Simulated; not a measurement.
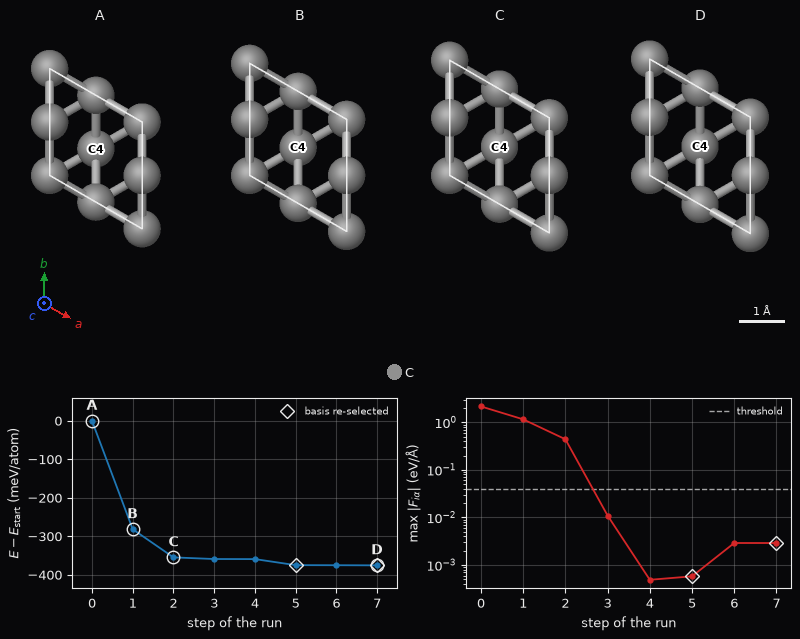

Frames of a relaxation of crystalline C (a generated structure, set up in P6_222) (coarse preliminary run), marked on the history of the run. The picture is a ball-and-stick view of the cell of the calculation, seen along the c axis.

Level of theory: DFT PBE, scalar-relativistic, plane waves, PAW.

The input:
```yaml
crystal:
  lattice:
    - [2.38398734, 0.0, 0.0]
    - [-1.19199367, 2.0645936, 0.0]
    - [0.0, 0.0, 8.48118344]
  atoms:
    - { symbol: C, position: [0.5, 0.5, 0.05972903] }
    - { symbol: C, position: [0.5, 0.0, 0.7263957] }
    - { symbol: C, position: [0.0, 0.5, 0.39306237] }
    - { symbol: C, position: [0.5, 0.5, 0.60693763] }
    - { symbol: C, position: [0.5, 0.0, 0.2736043] }
    - { symbol: C, position: [0.0, 0.5, 0.94027097] }
    - { symbol: C, position: [0.0, 0.0, 0.5] }
    - { symbol: C, position: [0.0, 0.0, 0.16666667] }
    - { symbol: C, position: [0.0, 0.0, 0.83333333] }
basis:
  ecutwfc: 420
kpoints:
  mp_grid: { grid: [12, 12, 2] }
hamiltonian:
  xc: pbe
scf:
  occupations: { method: gaussian, width: 0.1 }
  lower_state_search: "off"
output:
  forces: true
  stress: true
  eigenvalues: true
relax:
  adjacent_minimum: "off"
  f_tol: 0.04
  max_steps: 70
  cell: { stress_tol: 0.4 }
```

Run as
```bash
dft run input.yaml --threads 1 --pin off --max-ram 2560MiB --backend cpu --events-out ev --progress --plain --runs-dir out
```

Q: Describe the path.

A: The largest moves relative to the cell, 0.032 Å, are those of C1, C2, C3, C4, C5 and C6. C5 goes along +c. The volume changes by +20.9 %, with a = b 2.384 → 2.597 Å (+8.9 %), c 8.481 → 8.641 Å (+1.9 %). Near-neighbour distances that change, for instance: C1–C8 1.498 → 1.612 Å, C1–C6 1.564 → 1.620 Å. Among the angles between lasting bonds that change: C6–C1–C6 99.3° → 106.6°, C6–C1–C8 95.1° → 91.8°. The space group stays P6_222 (No. 180). The energy falls by 375 meV per atom in 5 accepted moves (7 points after the start). The largest force component goes from 2.2 to 0.0029 eV/Å. Pressure: 113.22 GPa at the start and 0.27 GPa at the end. At 2 points the geometry stayed and the basis and grid were re-selected for the new cell (energy shift of 15.7 meV per atom at most each time). Energy changes below include the shifts from bases selected anew. From step 0 to 1: volume +9.2 %, energy −282 meV per atom. From step 1 to 2: volume +7.4 %, energy −72.9 meV per atom. From step 2 to 7: volume +3.0 %, energy −20.7 meV per atom.

Run time: the PBE cell relaxation behind this (9 atoms in its input) took 43 s of wall time on one thread of Arm Neoverse V1, with a peak memory of 0.34 GiB. The host was shared with other jobs. The program was a development build.
